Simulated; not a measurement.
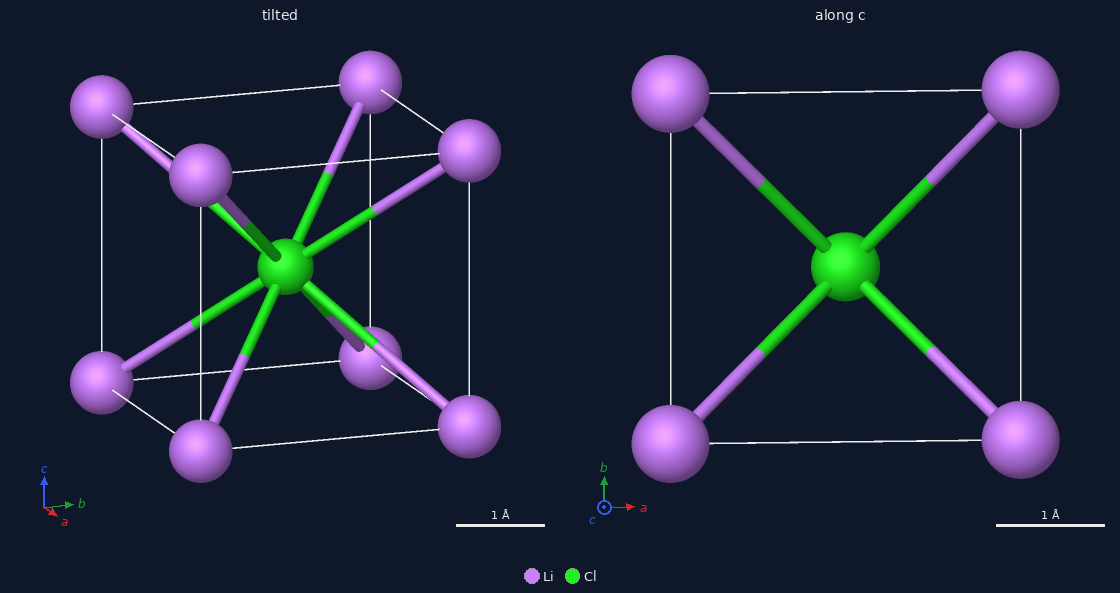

A ball-and-stick rendering, viewed slightly off an axis and along the c axis. Lines trace the edges of the unit cell.

LiCl, a = 3.271 Å, b = 3.271 Å, c = 3.271 Å, α = 90.00°, β = 90.00°, γ = 89.32°. Strictly the space group is Cmmm (No. 65, within 0.01 Å). It is a distorted form of a primitive cubic structure, space group Pm-3m (No. 221) within 0.25 Å: caesium chloride (CsCl, B2) type. The structure comes from a structure type filled with these elements by a generator (whether the compound takes this form wasn't checked). The cell was then strained or its atoms displaced on purpose. The program was used for an electronic-structure calculation on it.

This one geometry was computed with an electronic-structure code (DFT, plane waves, PAW) at three levels of theory: PBE, r2SCAN and HSE06. It was relaxed with r2SCAN and then strained.

### How does the band gap change with the level of theory?

PBE: a gap of 4.42 eV, indirect; r2SCAN: a gap of 5.25 eV, indirect; HSE06: a gap of 5.68 eV, indirect.

### Collect the results in a table.

| level | cutoff (eV) | k-mesh of the run's cell | gap (eV) | pressure (GPa) |
| --- | --- | --- | --- | --- |
| PBE | 420 | 8×8×8 | 4.42 | 0.3 |
| r2SCAN | 500 | 8×8×8 | 5.25 | 0.0 |
| HSE06 | 420 | 6×6×6 | 5.68 | -0.2 |

Gaps are taken on the k-mesh, the band path or extra points of each run.

Wall time of the runs with 2 atoms in the input: PBE single point, 0.83 s; r2SCAN single point, 1.6 s; HSE06 single point, 15 s. They ran on 4 threads (processor not recorded). Each time covers all that its run computed. The program was a development build.
